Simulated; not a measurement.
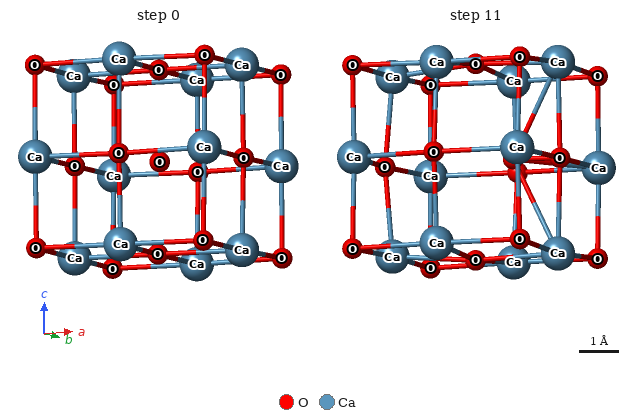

The structure of a defect cell of composition O$_{33}$Ca$_{31}$ (cell charge +2) before (left) and after (right) a relaxation, at one scale.

The picture is a ball-and-stick view of the atoms within 4.2 Å of the atom that moves most (axes of the cell of the calculation (origin shifted)), seen from a free direction.

Method: DFT, PBEsol, PAW, plane waves. (plane-wave cutoff 420 eV; k-point mesh 1 × 1 × 1; mesh shifted by (0.25, 0.25, 0.25); collinear spin; atoms relaxed in a fixed cell; force threshold 0.03 eV/Å; at most 80 steps)

What changed between the two?

The energy falls by 2.751 eV per cell of the calculation in 11 geometry steps. The largest force component goes from 0.73 to 0.0084 eV/Å. The atom that moves furthest is an O atom (1.03 Å along +a). Largest moves by element: O 1.03 Å, Ca 0.11 Å. The cell doesn't change. Some distances before and after: O–O 2.376 → 1.345 Å, Ca–O 3.354 → 2.765 Å, Ca–O 3.379 → 2.810 Å, Ca–O 3.347 → 2.777 Å. New near contacts form, among them: Ca–O (3.35 → 2.76 Å), Ca–O (3.35 → 2.78 Å), Ca–O (3.38 → 2.81 Å), O–O (2.38 → 1.35 Å). The program noted that the starting moments weren't kept.

Limits of the set-up: the cell is charged, on a uniform background, and energies carry no finite-size correction.

Timing: the PBEsol relaxation behind this (64 atoms in its input) took 22 s of wall time on one NVIDIA GB300 GPU, with 8 threads of Arm Neoverse V2. The command was `dft run in.yaml --threads 8 --pin off --max-ram 118750MiB --runs-dir r --events-out ev --progress --plain --backend cuda --devices 0,`. The host was shared with other jobs. The program was a development build.
